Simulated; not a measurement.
Nudged elastic band of Th$_{16}$H$_{2}$S (part 3 of 3)

The same run, continued: Th$_{16}$H$_{2}$S (slab, 19 atoms in the cell); DFT PBE-D3(BJ), scalar-relativistic, plane waves, PAW, no spin polarisation; cutoff 420 eV, 2×3×1 k-mesh, Gaussian smearing of 0.15 eV. The run did not end well. The input holds or restrains some coordinates. It belongs to a series of runs on one base structure; here: band between the two ends.

Geometry of the input (Å; fractional positions):
```
10.1600  0.0000  0.0000
0.0000  7.1842  0.0000
0.0000  0.0000  18.3882
Th 0.2500  0.2500  0.0544
Th 0.7500  0.2500  0.0544
Th 0.2500  0.7500  0.0544
Th 0.7500  0.7500  0.0544
Th 0.0111  0.0002  0.1388
Th 0.4889  0.0002  0.1388
Th 0.0082  0.5001  0.1445
Th 0.4918  0.5001  0.1445
Th 0.2500  0.2497  0.2477
Th 0.7500  0.2442  0.2324
Th 0.2500  0.7499  0.2481
Th 0.7500  0.7537  0.2322
Th -0.0173  -0.0002  0.3249
Th 0.5173  -0.0002  0.3249
Th -0.0322  0.5014  0.3378
Th 0.5322  0.5013  0.3378
S  -0.2498  0.5546  0.4443
H  -0.2500  0.4986  0.3046
H  -0.2504  0.3938  0.4836
```

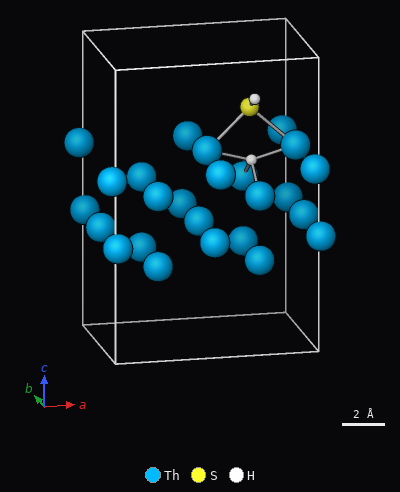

Figure 1. The structure as given in the input (ball-and-stick view of the cell of the calculation, with the vacuum cut short, seen slightly off an axis). An atom can appear more than once, as a periodic image.

### Output, continued
```
  k-point 3: bands = ["-35.7403", "-35.7154", "-35.7031", "-35.7001", "-35.6727", "-35.6616", "-35.5942", "-35.3619", "-35.0883", "-35.0466", "-35.0131", "-34.9781", "-34.9486", "-34.9145", "-34.8810", "-34.8575", "-14.2286", "-14.2156", "-14.2114", "-14.1948", "-14.1378", "-14.1177", "-14.1056", "-14.0713", "-14.0375", "-14.0275", "-14.0096", "-13.9685", "-13.9347", "-13.9234", "-13.8329", "-13.7543", "-13.7222", "-13.7015", "-13.6660", "-13.6063", "-13.4204", "-13.3968", "-13.3822", "-13.2913", "-13.1406", "-13.1110", "-13.0632", "-12.9823", "-12.9668", "-12.9314", "-12.8555", "-12.8441", "-12.8157", "-12.7908", "-12.7394", "-12.7286", "-12.6685", "-12.6554", "-12.6133", "-12.6001", "-12.5774", "-12.4866", "-12.4628", "-12.4495", "-12.4075", "-12.3608", "-12.2691", "-12.2420", "-9.3743", "-2.0025", "0.3873", "0.8564", "1.0064", "1.5870", "1.7349", "2.1681", "2.1820", "2.4003", "2.4084", "2.4634", "2.4798", "2.5649", "2.6548", "2.7018", "2.7562", "2.8275", "2.9408", "3.0823", "3.1305", "3.1800", "3.2308", "3.3514", "3.4104", "3.4567", "3.5573", "3.6473", "3.7034", "3.7126", "3.7564", "3.8711", "3.9744", "4.0181", "4.0771", "4.2857", "4.3133", "4.3401", "4.4581", "4.5687", "4.6690", "4.6996", "4.7249", "4.7842", "4.8260", "4.9047", "4.9166", "4.9434", "4.9566", "5.0074", "5.0643", "5.0916", "5.1336", "5.1471", "5.1555", "5.2246"]
End of that report.
this run last wrote the band of iteration 32 to [file]
Error: NEB band did not converge after 32 iterations: max|band force component| = 1.40e-1 eV/Å (threshold 3.0e-2); raise `neb.max_iterations` in a new run, which can start from the last band evaluated (`neb.initial_path`, with `crystal.atoms` and `neb.final_atoms` set to its first and last images), add images, or start from endpoints closer to local minima. Where this run's directory can be resumed (`checkpoint.write`), a resume goes on for up to `neb.max_iterations` more; to start a new run from the last band, take its images' positions from the `neb_iteration` event of iteration 32 (`data.images[].positions_ang`), in the event stream of the run that computed that iteration (not this run's, if it was resumed behind it). With `checkpoint.write`, `steps/00-neb/state/checkpoint.json` in the run directory holds the last saved band, under `neb.evaluated.images[].positions_ang` (a band under a hybrid functional on support functions is neither saved nor resumed: `neb.initial_path` says where its path is): check the last entry of `neb.iterations` there, which is earlier than 32 if that iteration was not saved or its write failed. If the band's step has no `state` directory and holds `state.next`, a write was cut short, and the file is under `state.next` instead (behind a loss of power it can be under `state.prev`)
this run wrote the band of iteration 32 to [file] as well, whether or not its events were kept: a new run's `neb.initial_path` can list its `images[].positions_ang`
a run's events are kept only if it was started with --events-out <file>, and are in that file
```

### The last band as extended XYZ (Å, eV, eV/Å)
```
19
Lattice="10.1600 0.0000 0.0000 0.0000 7.1842 0.0000 0.0000 0.0000 18.3882" Properties=species:S:1:pos:R:3:forces:R:3 image=0 energy=-212669.49157
Th    2.5400    1.7961    1.0000    0.0003   0.1041   0.0866
Th    7.6200    1.7961    1.0000    0.0002   0.1022  -0.0800
Th    2.5400    5.3882    1.0000    0.0001  -0.1105   0.0868
Th    7.6200    5.3882    1.0000    0.0004  -0.0979  -0.0935
Th    0.1130    0.0014    2.5526    0.0001   0.0010   0.0020
Th    4.9671    0.0015    2.5529   -0.0001   0.0003   0.0011
Th    0.0836    3.5928    2.6575    0.0004  -0.0001  -0.0013
Th    4.9966    3.5928    2.6572   -0.0005   0.0005  -0.0002
Th    2.5403    1.7939    4.5554   -0.0006  -0.0018  -0.0011
Th    7.6200    1.7541    4.2742    0.0006  -0.0015   0.0011
Th    2.5402    5.3874    4.5612    0.0006  -0.0008   0.0003
Th    7.6201    5.4145    4.2694   -0.0008   0.0028  -0.0013
Th   -0.1755   -0.0011    5.9737   -0.0006  -0.0003   0.0011
Th    5.2561   -0.0013    5.9741    0.0001  -0.0004   0.0002
Th   -0.3272    3.6020    6.2108    0.0005   0.0027  -0.0014
Th    5.4076    3.6016    6.2108    0.0052   0.0067   0.0005
S    -2.5378    3.9846    8.1698   -0.0098   0.0018  -0.0093
H    -2.5398    3.5820    5.6019   -0.0003  -0.0028   0.0021
H    -2.5436    2.8288    8.8922    0.0043  -0.0060   0.0064
19
Lattice="10.1600 0.0000 0.0000 0.0000 7.1842 0.0000 0.0000 0.0000 18.3882" Properties=species:S:1:pos:R:3:forces:R:3 image=1 energy=-212669.18936
Th    2.5400    1.7961    1.0000   -0.0096  -0.0099   0.1048
Th    7.6200    1.7961    1.0000    0.0634   0.0796  -0.0252
Th    2.5400    5.3882    1.0000    0.0041  -0.1552   0.1048
Th    7.6200    5.3882    1.0000    0.0364  -0.1121   0.1020
Th    0.0820   -0.0463    2.5837   -0.0013  -0.0128   0.0034
Th    5.0123   -0.0431    2.5600    0.0175  -0.0125   0.0031
Th    0.0715    3.5570    2.6538   -0.0105  -0.0008  -0.0058
Th    5.0309    3.5556    2.6238    0.0240  -0.0174   0.0081
Th    2.5606    1.7164    4.5258   -0.0065  -0.0242  -0.0154
Th    7.6314    1.6218    4.3305    0.0230  -0.0414   0.0057
Th    2.5657    5.3190    4.5380    0.0085  -0.0248  -0.0023
Th    7.6287    5.2463    4.3615    0.0001  -0.0546   0.0373
Th   -0.1383   -0.1183    6.0201    0.0345  -0.0696   0.0013
Th    5.2269   -0.0811    5.9924   -0.0106  -0.0012   0.0031
Th   -0.1902    3.4811    6.2118    0.0511  -0.0689  -0.0041
Th    5.3125    3.4668    6.1251   -0.0956  -0.0255   0.0035
S    -1.7142    4.3190    8.3981    0.0045   0.0279  -0.0611
H    -2.4922    3.1283    5.9964   -0.1634   0.4482  -0.2507
H    -1.3270    3.3144    9.2408    0.0305   0.0752  -0.0127
19
Lattice="10.1600 0.0000 0.0000 0.0000 7.1842 0.0000 0.0000 0.0000 18.3882" Properties=species:S:1:pos:R:3:forces:R:3 image=2 energy=-212668.83810
Th    2.5400    1.7961    1.0000   -0.0527   0.0228   0.0564
Th    7.6200    1.7961    1.0000    0.0890   0.1023  -0.1596
Th    2.5400    5.3882    1.0000   -0.0479  -0.1150   0.1079
Th    7.6200    5.3882    1.0000    0.0651  -0.0117   0.0429
Th    0.0892   -0.0263    2.5781    0.0158  -0.0048   0.0065
Th    4.9823   -0.0243    2.5547   -0.0010  -0.0061   0.0058
Th    0.0837    3.5628    2.6430    0.0123   0.0020  -0.0107
Th    4.9947    3.5792    2.6353    0.0003  -0.0044   0.0245
Th    2.5733    1.7481    4.5428    0.0100  -0.0137   0.0094
Th    7.5873    1.6713    4.3149    0.0122  -0.0205  -0.0075
Th    2.5574    5.3467    4.5481    0.0109  -0.0141   0.0152
Th    7.6234    5.3350    4.2893    0.0114  -0.0176  -0.0077
Th   -0.2080   -0.0329    6.0210   -0.0190  -0.0278   0.0107
Th    5.2577   -0.0774    5.9871    0.0325   0.0002   0.0042
Th   -0.3154    3.5659    6.1818   -0.0387  -0.0382  -0.0289
Th    5.4704    3.5028    6.1400    0.0912  -0.0159   0.0430
S    -1.7482    4.4004    8.4213   -0.0869   0.0593  -0.0845
H    -2.2497    2.2984    6.4495   -0.0778  -0.0008   0.0172
H    -1.3606    3.3324    9.1873   -0.0267   0.1042  -0.0449
19
Lattice="10.1600 0.0000 0.0000 0.0000 7.1842 0.0000 0.0000 0.0000 18.3882" Properties=species:S:1:pos:R:3:forces:R:3 image=3 energy=-212669.07555
Th    2.5400    1.7961    1.0000   -0.1100  -0.0005   0.0618
Th    7.6200    1.7961    1.0000    0.0757   0.0419  -0.1134
Th    2.5400    5.3882    1.0000   -0.1186  -0.0383   0.1032
Th    7.6200    5.3882    1.0000    0.0982  -0.0483   0.0302
Th    0.0481   -0.0090    2.5868   -0.0139   0.0159   0.0174
Th    4.9909   -0.0219    2.5495    0.0047   0.0008   0.0042
Th    0.0584    3.5734    2.6262   -0.0057   0.0072  -0.0088
Th    4.9840    3.5979    2.6075   -0.0093   0.0147  -0.0026
Th    2.5640    1.7645    4.5230    0.0068   0.0067   0.0001
Th    7.5108    1.7585    4.3295   -0.0402   0.0516   0.0089
Th    2.5311    5.3822    4.5318   -0.0141   0.0162   0.0117
Th    7.6108    5.3705    4.3223    0.0010   0.0195   0.0081
Th   -0.2378    0.0263    6.0577   -0.0192   0.0034   0.0336
Th    5.1940   -0.0601    5.9951   -0.0112   0.0106   0.0116
Th   -0.2513    3.6057    6.1662   -0.0015  -0.0074  -0.0266
Th    5.2798    3.5945    6.0749   -0.0514   0.0620  -0.0091
S    -1.6815    4.3995    8.4010   -0.0661   0.0372  -0.0779
H    -1.7474    1.8840    6.4532    0.2760  -0.3055   0.0006
H    -1.2297    3.3955    9.2173   -0.0011   0.1124  -0.0529
19
Lattice="10.1600 0.0000 0.0000 0.0000 7.1842 0.0000 0.0000 0.0000 18.3882" Properties=species:S:1:pos:R:3:forces:R:3 image=4 energy=-212669.31495
Th    2.5400    1.7961    1.0000   -0.1063  -0.0324   0.0685
Th    7.6200    1.7961    1.0000    0.0556   0.0026  -0.0047
Th    2.5400    5.3882    1.0000   -0.1006  -0.0428   0.1335
Th    7.6200    5.3882    1.0000    0.1010  -0.0445   0.0609
Th    0.0024   -0.0032    2.6187   -0.0091   0.0077  -0.0006
Th    5.0312   -0.0342    2.5604   -0.0114  -0.0037  -0.0072
Th    0.0166    3.5704    2.6004   -0.0102  -0.0068  -0.0261
Th    5.0228    3.5877    2.5860   -0.0172  -0.0030  -0.0174
Th    2.5575    1.7447    4.4725   -0.0115  -0.0142  -0.0068
Th    7.5077    1.7379    4.4103    0.0108  -0.0035   0.0439
Th    2.5203    5.3658    4.4805   -0.0141  -0.0106  -0.0071
Th    7.6077    5.3386    4.3886   -0.0229  -0.0088  -0.0061
Th   -0.1453   -0.1132    6.1368    0.0522  -0.1007   0.0099
Th    5.0942   -0.0661    6.0104   -0.0260   0.0092  -0.0149
Th   -0.1252    3.5212    6.1124    0.0329  -0.0136  -0.0453
Th    5.1061    3.6056    6.0320   -0.0477  -0.0129  -0.0313
S    -1.2977    4.7332    8.3196    0.0365   0.1103  -0.0994
H    -1.4923    1.7092    6.4603    0.0144  -0.0483  -0.0111
H    -0.6616    3.9309    9.2342    0.0735   0.2159  -0.0386
19
Lattice="10.1600 0.0000 0.0000 0.0000 7.1842 0.0000 0.0000 0.0000 18.3882" Properties=species:S:1:pos:R:3:forces:R:3 image=5 energy=-212669.38307
Th    2.5400    1.7961    1.0000   -0.0719  -0.0413   0.0116
Th    7.6200    1.7961    1.0000    0.0510  -0.0391   0.0210
Th    2.5400    5.3882    1.0000   -0.0792  -0.0506   0.0115
Th    7.6200    5.3882    1.0000    0.0672  -0.0456  -0.0058
Th    0.0454   -0.0213    2.6570    0.0002  -0.0073   0.0041
Th    5.0407   -0.0267    2.5461   -0.0014  -0.0053  -0.0067
Th    0.0474    3.5624    2.6131   -0.0011   0.0018  -0.0143
Th    5.0354    3.5680    2.5610    0.0004  -0.0006  -0.0111
Th    2.5960    1.7233    4.4967    0.0090  -0.0054  -0.0247
Th    7.5628    1.7195    4.3630   -0.0077  -0.0041  -0.0077
Th    2.5802    5.3311    4.4965    0.0008  -0.0129  -0.0048
Th    7.5862    5.3185    4.3507   -0.0207  -0.0070  -0.0096
Th   -0.1685   -0.1285    6.1617   -0.0167  -0.0079   0.0070
Th    5.1665   -0.0648    5.9991   -0.0077  -0.0062  -0.0009
Th   -0.1569    3.4484    6.0433   -0.0166  -0.0234  -0.0134
Th    5.1720    3.5621    6.0063   -0.0125  -0.0168  -0.0076
S    -0.9998    5.0206    8.2364    0.0363   0.1013  -0.0461
H    -0.3172    1.6967    7.4027    0.0357  -0.0114   0.1315
H    -0.0467    4.5674    9.1069    0.0349   0.1819  -0.0342
19
Lattice="10.1600 0.0000 0.0000 0.0000 7.1842 0.0000 0.0000 0.0000 18.3882" Properties=species:S:1:pos:R:3:forces:R:3 image=6 energy=-212669.77946
Th    2.5400    1.7961    1.0000   -0.0370  -0.0031  -0.0246
Th    7.6200    1.7961    1.0000    0.0833  -0.0039  -0.0645
Th    2.5400    5.3882    1.0000   -0.1299  -0.0015   0.0177
Th    7.6200    5.3882    1.0000    0.0871  -0.0005   0.0729
Th    0.0651    0.0183    2.5984   -0.0026  -0.0019  -0.0047
Th    5.0529   -0.0187    2.5476   -0.0066  -0.0015  -0.0065
Th    0.0643    3.5705    2.5976   -0.0026   0.0018   0.0011
Th    5.0528    3.6078    2.5469   -0.0028   0.0010   0.0029
Th    2.6363    1.7921    4.5236    0.0012   0.0033  -0.0022
Th    7.5748    1.7910    4.3330    0.0024   0.0098  -0.0012
Th    2.5506    5.3833    4.4995   -0.0009   0.0035  -0.0010
Th    7.6243    5.3843    4.3395    0.0065  -0.0025   0.0023
Th   -0.1561   -0.0190    6.0733    0.0049  -0.0209   0.0166
Th    5.2187   -0.0289    5.9887    0.0006   0.0014   0.0051
Th   -0.1564    3.6043    6.0736    0.0000   0.0265   0.0180
Th    5.2198    3.6144    5.9904   -0.0003  -0.0037  -0.0065
S    -0.5322    5.3874    8.3375    0.0262  -0.0046  -0.0113
H     1.2135    1.7936    6.4066   -0.0009  -0.0025  -0.0004
H     0.7448    5.3891    8.8153   -0.0287  -0.0006  -0.0134
```

### What the run reported

| quantity | value |
| --- | --- |
| outcome | not converged |
| highest image above the start (band not converged) | 0.653 eV |
| highest image above the end | 0.941 eV |
| wall time | 44 min (CPU time 2.4 h) |
| peak memory | 5 GiB |

The run did not converge: “NEB band did not converge after 32 iterations: max|band force component| = 1.40e-1 eV/Å (threshold 3.0e-2); raise `neb.max_iterations` in a new run, which can start from the last band evaluated (`neb.initial_path`, with `crystal.atoms` and `neb.final_atoms` set to its first and last images), add images, or start from endpoints closer to local minima …” Its last values aren't those of a finished run.

Hardware: 4 threads of Intel Xeon Platinum 8259CL (Skylake/Cascade Lake). The host was shared, and the program was a development build.
